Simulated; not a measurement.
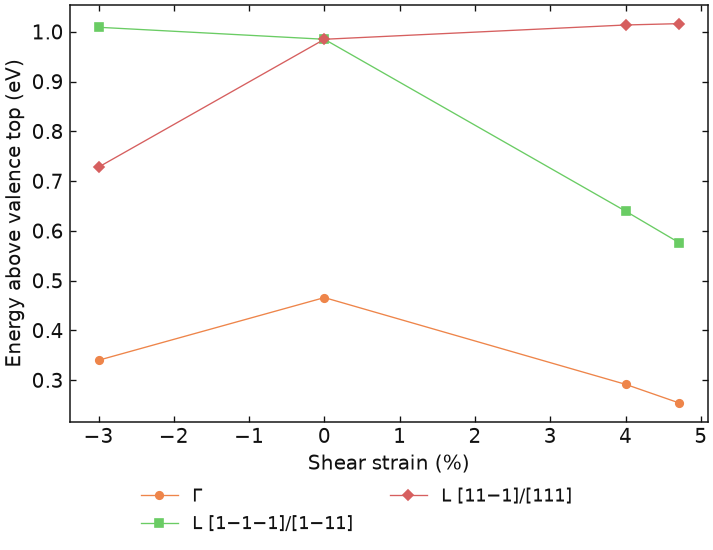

Lowest conduction level at each named k point, counted from the valence-band top at Γ.

System: zincblende GaAs, space group F-43m, 2 atoms in the primitive cell, relaxed with r2SCAN; unstrained, cubic a = 5.666 Å. The cell is sheared in the xy plane (engineering strain), and the atoms are relaxed again with r2SCAN. Points keep the names of the unstrained cell; those that the strain makes unlike carry their directions on the cubic axes x, y, z. Method: PBE, built-in PAW set, no spin polarisation, no spin-orbit coupling, 8×8×8 k mesh, 420 eV cutoff, Fermi-Dirac smearing of 0.02 eV.

**How does the strain split the L points of the conduction band?**

Unstrained, the L points are equivalent. At +4.71 % the lowest conduction level is 0.58 eV at L [1−1−1]/[1−11] and 1.02 eV at L [11−1]/[111] above the valence top, a splitting of 0.44 eV, or 93 meV for each 1 % of strain on average.

**Which of these conduction levels is lowest, and does that change?**

The lowest is the one at Γ, over the whole range, so among these points the gap stays direct.

The values:
```
 strain  Γ (eV)  L [1−1−1]/[1−11] (eV)  L [11−1]/[111] (eV)
   −3 %    0.34                   1.01                 0.73
    0 %    0.47                   0.98                 0.98
   +4 %    0.29                   0.64                 1.01
+4.71 %    0.25                   0.58                 1.02
```

The strain splits the threefold valence top at Γ, and levels count from its highest part. Spin-orbit coupling is left out, which matters for As. LDA, GGA and most meta-GGA functionals understate gaps.

Cost: 4 timed runs behind this (PBE single point; inputs of 2 atoms) took 2.5 to 9.7 s of wall time each, on 2 to 4 threads of Arm Neoverse V1 (where recorded). Launch command of the longest: `dft run input.yaml --threads 2 --pin off --max-ram 2211MiB --backend cpu --events-out ev --progress --plain --runs-dir out`. Some hosts were shared, so the times are rough. The program was a development build.
